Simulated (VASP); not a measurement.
## Molecular dynamics, with input and output: NaI (part 4 of 5)

NaI (disordered cell, 8 atoms in the cell); Kohn-Sham DFT of a periodic cell, PBE, VASP PAW PBE potentials, recommended, no spin polarisation (VASP 6.6.1); cutoff 520 eV, 2×2×2 k-mesh, methfessel-paxton of 0.15 eV. 

Geometry of the input (Å; fractional positions):
```
6.8796  -0.1706  -0.4345
0.7440  6.8996  1.2012
0.4467  0.8487  7.9039
Na 0.2404  0.5924  0.8482
Na 0.4754  0.6680  0.3160
Na 0.6337  0.1979  0.1870
Na 0.1160  0.0555  0.9928
I  0.7136  0.9952  0.7184
I  0.7361  0.4740  0.7425
I  0.2191  0.2350  0.5301
I  0.9814  0.8036  0.4320
```

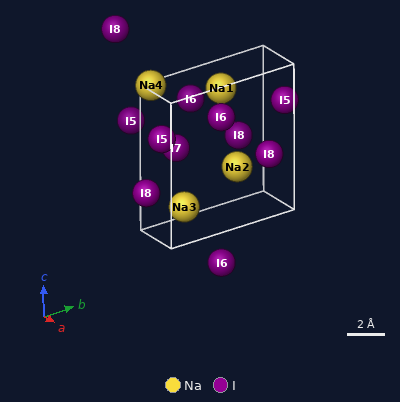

**Figure 1.** The geometry at step 7 of the log (spheres-only view of the cell of the calculation, seen slightly off an axis; bonded neighbours outside the cell are drawn too; atoms are numbered from 1 in the order of the input).

Parts of OUTCAR, continued
```
 k-point     5 :      -0.0000    0.0000    0.5000
  band No.  band energies     occupation
      1     -24.5855      2.00000
      2     -24.5558      2.00000
      3     -24.5213      2.00000
      4     -24.3946      2.00000
      5     -24.3882      2.00000
      6     -24.3538      2.00000
      7     -24.3050      2.00000
      8     -24.2939      2.00000
      9     -24.2734      2.00000
     10     -24.2686      2.00000
     11     -24.2420      2.00000
     12     -24.2269      2.00000
     13     -11.5303      2.00000
     14     -10.8417      2.00000
     15     -10.4871      2.00000
     16     -10.2388      2.00000
     17      -2.7551      2.00000
     18      -2.1195      2.00000
     19      -2.0149      2.00000
     20      -1.7326      2.00000
     21      -1.1851      2.00000
     22      -1.0174      2.00000
     23      -0.8275      2.00000
     24      -0.4699      2.00000
     25      -0.2441      2.00000
     26       0.3094      2.00000
     27       0.6068      2.00000
     28       1.4974      1.08433
     29       1.7016     -0.06884
     30       2.3614     -0.00000
     31       3.3237     -0.00000
     32       3.4595     -0.00000
     33       4.0645     -0.00000

 k-point     6 :       0.5000   -0.0000    0.5000
  band No.  band energies     occupation
      1     -24.5855      2.00000
      2     -24.5558      2.00000
      3     -24.5213      2.00000
      4     -24.3946      2.00000
      5     -24.3882      2.00000
      6     -24.3538      2.00000
      7     -24.3050      2.00000
      8     -24.2939      2.00000
      9     -24.2734      2.00000
     10     -24.2686      2.00000
     11     -24.2421      2.00000
     12     -24.2269      2.00000
     13     -11.5048      2.00000
     14     -10.8569      2.00000
     15     -10.4872      2.00000
     16     -10.2548      2.00000
     17      -2.7940      2.00000
     18      -2.2305      2.00000
     19      -2.1160      2.00000
     20      -1.7959      2.00000
     21      -1.1617      2.00000
     22      -0.8658      2.00000
     23      -0.6022      2.00000
     24      -0.4428      2.00000
     25      -0.1054      2.00000
     26       0.1907      2.00000
     27       0.5562      2.00000
     28       1.3927      1.95097
     29       1.5268      0.75513
     30       2.8126     -0.00000
     31       3.5826     -0.00000
     32       3.9007     -0.00000
     33       3.9519     -0.00000

 k-point     7 :      -0.0000    0.5000    0.5000
  band No.  band energies     occupation
      1     -24.5855      2.00000
      2     -24.5558      2.00000
      3     -24.5213      2.00000
      4     -24.3946      2.00000
      5     -24.3881      2.00000
      6     -24.3538      2.00000
      7     -24.3051      2.00000
      8     -24.2939      2.00000
      9     -24.2734      2.00000
     10     -24.2686      2.00000
     11     -24.2420      2.00000
     12     -24.2269      2.00000
     13     -11.3418      2.00000
     14     -10.9972      2.00000
     15     -10.5673      2.00000
     16     -10.2654      2.00000
     17      -2.1597      2.00000
     18      -1.8314      2.00000
     19      -1.7085      2.00000
     20      -1.6585      2.00000
     21      -1.3287      2.00000
     22      -0.9805      2.00000
     23      -0.7986      2.00000
     24      -0.6993      2.00000
     25      -0.2897      2.00000
     26      -0.0540      2.00000
     27       0.2097      2.00000
     28       0.5114      2.00000
     29       1.8620     -0.00387
     30       1.9527     -0.00020
     31       3.3015     -0.00000
     32       3.4876     -0.00000
     33       4.3815     -0.00000

 k-point     8 :       0.5000    0.5000    0.5000
  band No.  band energies     occupation
      1     -24.5855      2.00000
      2     -24.5558      2.00000
      3     -24.5213      2.00000
      4     -24.3946      2.00000
      5     -24.3881      2.00000
      6     -24.3538      2.00000
      7     -24.3051      2.00000
      8     -24.2939      2.00000
      9     -24.2734      2.00000
     10     -24.2686      2.00000
     11     -24.2420      2.00000
     12     -24.2269      2.00000
     13     -11.3334      2.00000
     14     -10.9661      2.00000
     15     -10.5587      2.00000
     16     -10.3226      2.00000
     17      -2.2127      2.00000
     18      -2.0952      2.00000
     19      -1.7489      2.00000
     20      -1.5764      2.00000
     21      -1.2291      2.00000
     22      -0.9206      2.00000
     23      -0.8658      2.00000
     24      -0.6462      2.00000
     25      -0.1853      2.00000
     26      -0.0543      2.00000
     27       0.3433      2.00000
     28       0.6372      2.00000
     29       1.7764     -0.02807
     30       2.2026     -0.00000
     31       2.9498     -0.00000
     32       3.4713     -0.00000
     33       4.5443      0.00000

------------------------ aborting loop because EDIFF is reached ----------------------------------------

  FORCE on cell =-STRESS in cart. coord.  units (eV):
  Direction    XX          YY          ZZ          XY          YZ          ZX
  --------------------------------------------------------------------------------------
  -------------------------------------------------------------------------------------
  Total       -3.0265066      2.6895879     -5.5215603      0.4813416      2.2640986     -1.0400597
  in kB      -13.1006496     11.6422506    -23.9008323      2.0835531      9.8004620     -4.5020415
  external PRESSURE =      -8.4530771 kB  Pullay stress =       0.0000000 kB

 VOLUME and BASIS-vectors are now :
 -----------------------------------------------------------------------------
  energy-cutoff  :      520.00
  volume of cell :      370.13
      direct lattice vectors                 reciprocal lattice vectors
     6.879625000 -0.170582000 -0.434458000     0.144580632 -0.014436807 -0.006621600
     0.743958000  6.899595000  1.201190000     0.002646463  0.147432759 -0.015980137
     0.446731000  0.848679000  7.903896000     0.007545052 -0.023199564  0.128584482

 POSITION                                       TOTAL-FORCE (eV/Angst)
 -----------------------------------------------------------------------------------
      2.56632      4.85169      7.15829         0.009874      0.063658     -0.569879
      3.90826      4.73926      3.21477        -0.172205     -0.180852      0.522274
      4.61470      1.39178      1.48204         0.149254     -0.103775      0.153027
      1.21819      1.23873      7.87967        -0.314600     -0.053979     -0.244547
      5.97314      7.36492      6.57609         0.044947     -0.262623      0.965783
      5.71442      3.78071      6.15299        -0.418137     -0.127439      1.016953
      1.89561      2.03470      4.34589         0.357880      0.439952     -0.195862
      7.58774      5.72047      3.93250         0.342719      0.224260     -1.647387
 -----------------------------------------------------------------------------------
    total drift:                               -0.000268     -0.000798      0.000360

  FREE ENERGIE OF THE ION-ELECTRON SYSTEM (eV)
  ---------------------------------------------------
  free  energy   TOTEN  =       -15.3079025732 eV

  energy  without entropy=      -15.2909436468  energy(sigma->0) =      -15.30224960

  ENERGY OF THE ELECTRON-ION-THERMOSTAT SYSTEM (eV)
  ---------------------------------------------------
% ion-electron   TOTEN  =       -15.307903  see above
  kinetic energy EKIN   =         0.072651
  kin. lattice  EKIN_LAT=         0.000000  (temperature   80.29 K)
  nose potential ES     =         0.285829
  nose kinetic   EPS    =         0.036894
  ---------------------------------------------------
  total energy   ETOTAL =       -14.912528 eV
```

CONTCAR
```
NaI
   1.00000000000000
     6.8796249999999999   -0.1705820000000000   -0.4344580000000000
     0.7439580000000000    6.8995949999999997    1.2011900000000000
     0.4467310000000000    0.8486790000000000    7.9038959999999996
  Na              I
     4     4
Direct
     0.2535982373495543    0.6076988985284922    0.8272506867398085
     0.4753522746043120    0.6576933791016374    0.3329081638511193
     0.6372899894591939    0.1937238748660607    0.1930964341513138
     0.1060670603639851    0.0599349281197221    0.9936572294389767
     0.7137302312851942    0.9965507215251849    0.7197884220766801
     0.7308706677418308    0.4741982423884225    0.7465843520991928
     0.2159165425780202    0.2355501452786483    0.5259117594989151
     0.9884151372163186    0.8006239282426566    0.4301957320297877

  0.66480660E-03  0.86828640E-03 -0.36035606E-02
 -0.74668076E-03 -0.11797430E-02  0.31781408E-02
  0.83703757E-03 -0.62832182E-03  0.94679346E-03
 -0.18351867E-02 -0.26696298E-05 -0.96365855E-03
  0.53630922E-04 -0.12718221E-03  0.87851379E-03
 -0.58226599E-03 -0.86934186E-04  0.10686406E-02
  0.12347990E-03  0.35870027E-03 -0.36885786E-03
  0.60081281E-03  0.26150540E-04 -0.14981720E-02

           1
   1.00000000000000
  0.16491864E+01  0.68502150E-01  0.70924863E-01  0.15794729E+01
  0.25370568E+00  0.60788626E+00  0.82677220E+00
  0.47524031E+00  0.65746668E+00  0.33333856E+00
  0.63741381E+00  0.19361832E+00  0.19323907E+00
  0.10580815E+00  0.59945077E-01  0.99351953E+00
  0.71373400E+00  0.99651807E+00  0.71990474E+00
  0.73078066E+00  0.47416681E+00  0.74671939E+00
  0.21593166E+00  0.23560925E+00  0.52585694E+00
  0.98851155E+00  0.80065331E+00  0.43000702E+00
  0.00000000E+00  0.00000000E+00  0.00000000E+00
  0.00000000E+00  0.00000000E+00  0.00000000E+00
  0.00000000E+00  0.00000000E+00  0.00000000E+00
  0.00000000E+00  0.00000000E+00  0.00000000E+00
  0.00000000E+00  0.00000000E+00  0.00000000E+00
  0.00000000E+00  0.00000000E+00  0.00000000E+00
  0.00000000E+00  0.00000000E+00  0.00000000E+00
  0.00000000E+00  0.00000000E+00  0.00000000E+00
  0.00000000E+00  0.00000000E+00  0.00000000E+00
  0.00000000E+00  0.00000000E+00  0.00000000E+00
  0.00000000E+00  0.00000000E+00  0.00000000E+00
  0.00000000E+00  0.00000000E+00  0.00000000E+00
  0.00000000E+00  0.00000000E+00  0.00000000E+00
  0.00000000E+00  0.00000000E+00  0.00000000E+00
  0.00000000E+00  0.00000000E+00  0.00000000E+00
  0.00000000E+00  0.00000000E+00  0.00000000E+00
```

Trajectory as extended XYZ (Å, eV, eV/Å), 40 frames, from step=0 to step=39
```
8
Lattice="6.8796 -0.1706 -0.4345 0.7440 6.8996 1.2012 0.4467 0.8487 7.9039" Properties=species:S:1:pos:R:3:forces:R:3 step=0 energy=-15.00303 temperature=98.9
Na    2.4732    4.7662    7.3109   -0.0227   0.0630  -0.6051
Na    3.9086    4.7963    3.0934   -0.1475  -0.1754   0.5540
Na    4.5906    1.4161    1.4401    0.1756  -0.1132   0.1308
Na    1.2828    1.2056    7.8631   -0.3336  -0.0384  -0.2481
I     5.9705    7.3546    6.5639    0.0678  -0.2029   1.0612
I     5.7486    3.7750    6.1182   -0.4585  -0.2326   1.0921
I     1.9187    2.0341    4.3770    0.3030   0.4475  -0.1882
I     7.5426    5.7438    3.9532    0.4148   0.2523  -1.7966
8
Lattice="6.8796 -0.1706 -0.4345 0.7440 6.8996 1.2012 0.4467 0.8487 7.9039" Properties=species:S:1:pos:R:3:forces:R:3 step=1 energy=-14.99933 temperature=95.9
Na    2.4764    4.7687    7.3098   -0.0245   0.0617  -0.6038
Na    3.9097    4.7956    3.0937   -0.1479  -0.1748   0.5537
Na    4.5903    1.4160    1.4406    0.1754  -0.1123   0.1312
Na    1.2828    1.2070    7.8654   -0.3328  -0.0395  -0.2494
I     5.9705    7.3552    6.5630    0.0660  -0.2025   1.0610
I     5.7480    3.7755    6.1181   -0.4608  -0.2329   1.0929
I     1.9175    2.0336    4.3762    0.3043   0.4474  -0.1893
I     7.5436    5.7427    3.9547    0.4168   0.2518  -1.7972
8
Lattice="6.8796 -0.1706 -0.4345 0.7440 6.8996 1.2012 0.4467 0.8487 7.9039" Properties=species:S:1:pos:R:3:forces:R:3 step=2 energy=-14.99652 temperature=92.9
Na    2.4796    4.7711    7.3084   -0.0205   0.0639  -0.6032
Na    3.9107    4.7948    3.0943   -0.1469  -0.1751   0.5532
Na    4.5900    1.4159    1.4411    0.1742  -0.1118   0.1320
Na    1.2827    1.2084    7.8675   -0.3312  -0.0386  -0.2464
I     5.9705    7.3558    6.5622    0.0644  -0.2021   1.0613
I     5.7474    3.7759    6.1180   -0.4623  -0.2335   1.0939
I     1.9163    2.0331    4.3754    0.3056   0.4477  -0.1901
I     7.5447    5.7416    3.9561    0.4176   0.2516  -1.7995
8
Lattice="6.8796 -0.1706 -0.4345 0.7440 6.8996 1.2012 0.4467 0.8487 7.9039" Properties=species:S:1:pos:R:3:forces:R:3 step=3 energy=-14.99460 temperature=91.1
Na    2.4828    4.7737    7.3068   -0.0172   0.0659  -0.6044
Na    3.9116    4.7939    3.0952   -0.1472  -0.1756   0.5538
Na    4.5899    1.4157    1.4417    0.1732  -0.1116   0.1330
Na    1.2825    1.2098    7.8695   -0.3310  -0.0385  -0.2458
I     5.9706    7.3564    6.5615    0.0628  -0.2016   1.0606
I     5.7467    3.7764    6.1180   -0.4644  -0.2334   1.0935
I     1.9152    2.0326    4.3745    0.3069   0.4473  -0.1905
I     7.5458    5.7406    3.9573    0.4188   0.2511  -1.7993
8
Lattice="6.8796 -0.1706 -0.4345 0.7440 6.8996 1.2012 0.4467 0.8487 7.9039" Properties=species:S:1:pos:R:3:forces:R:3 step=4 energy=-14.99359 temperature=90.4
Na    2.4860    4.7762    7.3050   -0.0168   0.0655  -0.6047
Na    3.9125    4.7930    3.0963   -0.1485  -0.1756   0.5543
Na    4.5898    1.4155    1.4423    0.1724  -0.1114   0.1336
Na    1.2821    1.2112    7.8715   -0.3308  -0.0393  -0.2463
I     5.9706    7.3570    6.5609    0.0611  -0.2016   1.0604
I     5.7460    3.7768    6.1181   -0.4658  -0.2334   1.0939
I     1.9141    2.0322    4.3737    0.3085   0.4473  -0.1911
I     7.5469    5.7395    3.9584    0.4198   0.2505  -1.7998
8
Lattice="6.8796 -0.1706 -0.4345 0.7440 6.8996 1.2012 0.4467 0.8487 7.9039" Properties=species:S:1:pos:R:3:forces:R:3 step=5 energy=-14.99347 temperature=91.0
Na    2.4892    4.7788    7.3029   -0.0164   0.0650  -0.6040
Na    3.9133    4.7919    3.0976   -0.1492  -0.1753   0.5539
Na    4.5898    1.4152    1.4430    0.1713  -0.1109   0.1342
Na    1.2815    1.2126    7.8733   -0.3294  -0.0397  -0.2458
I     5.9707    7.3575    6.5603    0.0595  -0.2015   1.0590
I     5.7453    3.7772    6.1183   -0.4673  -0.2327   1.0930
I     1.9130    2.0318    4.3728    0.3098   0.4470  -0.1916
I     7.5481    5.7385    3.9593    0.4207   0.2499  -1.7989
8
Lattice="6.8796 -0.1706 -0.4345 0.7440 6.8996 1.2012 0.4467 0.8487 7.9039" Properties=species:S:1:pos:R:3:forces:R:3 step=6 energy=-14.99425 temperature=92.7
Na    2.4924    4.7814    7.3005   -0.0147   0.0653  -0.6033
Na    3.9141    4.7908    3.0991   -0.1495  -0.1753   0.5533
Na    4.5898    1.4149    1.4438    0.1703  -0.1104   0.1348
Na    1.2808    1.2139    7.8750   -0.3284  -0.0401  -0.2450
I     5.9707    7.3581    6.5598    0.0581  -0.2018   1.0583
I     5.7445    3.7775    6.1186   -0.4682  -0.2320   1.0931
I     1.9119    2.0314    4.3719    0.3113   0.4470  -0.1923
I     7.5493    5.7375    3.9602    0.4210   0.2492  -1.7984
8
Lattice="6.8796 -0.1706 -0.4345 0.7440 6.8996 1.2012 0.4467 0.8487 7.9039" Properties=species:S:1:pos:R:3:forces:R:3 step=7 energy=-14.99594 temperature=95.7
Na    2.4956    4.7841    7.2978   -0.0126   0.0659  -0.6032
Na    3.9148    4.7896    3.1009   -0.1501  -0.1756   0.5532
Na    4.5900    1.4145    1.4446    0.1693  -0.1100   0.1356
Na    1.2800    1.2153    7.8767   -0.3275  -0.0404  -0.2447
I     5.9708    7.3586    6.5594    0.0566  -0.2021   1.0572
I     5.7437    3.7779    6.1189   -0.4693  -0.2310   1.0922
I     1.9108    2.0311    4.3710    0.3129   0.4469  -0.1927
I     7.5505    5.7365    3.9609    0.4212   0.2484  -1.7973
8
Lattice="6.8796 -0.1706 -0.4345 0.7440 6.8996 1.2012 0.4467 0.8487 7.9039" Properties=species:S:1:pos:R:3:forces:R:3 step=8 energy=-14.99853 temperature=99.7
Na    2.4989    4.7868    7.2949   -0.0111   0.0661  -0.6030
Na    3.9154    4.7884    3.1029   -0.1509  -0.1756   0.5529
Na    4.5902    1.4141    1.4455    0.1683  -0.1097   0.1363
Na    1.2791    1.2166    7.8782   -0.3267  -0.0409  -0.2443
I     5.9708    7.3591    6.5591    0.0553  -0.2027   1.0556
I     5.7429    3.7782    6.1193   -0.4699  -0.2296   1.0915
I     1.9098    2.0308    4.3700    0.3145   0.4468  -0.1933
I     7.5518    5.7355    3.9614    0.4210   0.2478  -1.7954
8
Lattice="6.8796 -0.1706 -0.4345 0.7440 6.8996 1.2012 0.4467 0.8487 7.9039" Properties=species:S:1:pos:R:3:forces:R:3 step=9 energy=-15.00204 temperature=104.9
Na    2.5021    4.7896    7.2917   -0.0099   0.0659  -0.6024
Na    3.9160    4.7870    3.1052   -0.1518  -0.1757   0.5528
Na    4.5904    1.4136    1.4464    0.1672  -0.1094   0.1371
Na    1.2779    1.2180    7.8797   -0.3257  -0.0414  -0.2440
I     5.9709    7.3596    6.5589    0.0540  -0.2034   1.0536
I     5.7420    3.7785    6.1198   -0.4704  -0.2277   1.0896
I     1.9087    2.0305    4.3691    0.3161   0.4466  -0.1938
I     7.5531    5.7345    3.9618    0.4206   0.2470  -1.7936
8
Lattice="6.8796 -0.1706 -0.4345 0.7440 6.8996 1.2012 0.4467 0.8487 7.9039" Properties=species:S:1:pos:R:3:forces:R:3 step=10 energy=-15.00645 temperature=111.0
Na    2.5054    4.7924    7.2882   -0.0088   0.0656  -0.6015
Na    3.9165    4.7856    3.1077   -0.1526  -0.1757   0.5522
Na    4.5908    1.4131    1.4474    0.1661  -0.1090   0.1378
Na    1.2767    1.2193    7.8811   -0.3248  -0.0419  -0.2436
I     5.9710    7.3601    6.5587    0.0528  -0.2046   1.0517
I     5.7410    3.7789    6.1205   -0.4704  -0.2258   1.0885
I     1.9077    2.0303    4.3681    0.3178   0.4466  -0.1943
I     7.5545    5.7336    3.9621    0.4198   0.2463  -1.7912
8
Lattice="6.8796 -0.1706 -0.4345 0.7440 6.8996 1.2012 0.4467 0.8487 7.9039" Properties=species:S:1:pos:R:3:forces:R:3 step=11 energy=-15.01177 temperature=117.8
Na    2.5087    4.7952    7.2845   -0.0072   0.0657  -0.6008
Na    3.9169    4.7840    3.1105   -0.1534  -0.1759   0.5515
Na    4.5912    1.4126    1.4485    0.1651  -0.1085   0.1383
Na    1.2753    1.2206    7.8823   -0.3239  -0.0423  -0.2432
I     5.9710    7.3606    6.5586    0.0516  -0.2056   1.0496
I     5.7400    3.7791    6.1211   -0.4703  -0.2235   1.0867
I     1.9067    2.0301    4.3671    0.3195   0.4461  -0.1947
I     7.5559    5.7326    3.9623    0.4189   0.2452  -1.7884
8
Lattice="6.8796 -0.1706 -0.4345 0.7440 6.8996 1.2012 0.4467 0.8487 7.9039" Properties=species:S:1:pos:R:3:forces:R:3 step=12 energy=-15.01799 temperature=125.2
Na    2.5120    4.7981    7.2805   -0.0059   0.0655  -0.6001
Na    3.9173    4.7824    3.1135   -0.1542  -0.1760   0.5509
Na    4.5917    1.4119    1.4496    0.1642  -0.1082   0.1391
Na    1.2738    1.2219    7.8835   -0.3230  -0.0427  -0.2429
I     5.9711    7.3611    6.5586    0.0505  -0.2070   1.0476
I     5.7390    3.7794    6.1219   -0.4703  -0.2212   1.0853
I     1.9058    2.0299    4.3661    0.3213   0.4465  -0.1951
I     7.5573    5.7317    3.9623    0.4176   0.2444  -1.7848
8
Lattice="6.8796 -0.1706 -0.4345 0.7440 6.8996 1.2012 0.4467 0.8487 7.9039" Properties=species:S:1:pos:R:3:forces:R:3 step=13 energy=-15.02508 temperature=132.7
Na    2.5153    4.8010    7.2762   -0.0044   0.0657  -0.5997
Na    3.9177    4.7808    3.1168   -0.1552  -0.1762   0.5504
Na    4.5923    1.4113    1.4508    0.1629  -0.1078   0.1399
Na    1.2721    1.2232    7.8846   -0.3221  -0.0433  -0.2426
I     5.9712    7.3615    6.5587    0.0496  -0.2085   1.0450
I     5.7380    3.7797    6.1228   -0.4697  -0.2183   1.0830
I     1.9048    2.0297    4.3650    0.3230   0.4461  -0.1955
I     7.5588    5.7308    3.9622    0.4162   0.2434  -1.7811
```

Run time: the PBE dynamics run behind this (8 atoms in its input) needed 11 min (wall time) on one MPI rank of Intel Xeon 6975P-C (Granite Rapids). The command was `mpirun -np 1 vasp_std > vasp.out`. The host was shared with other jobs.
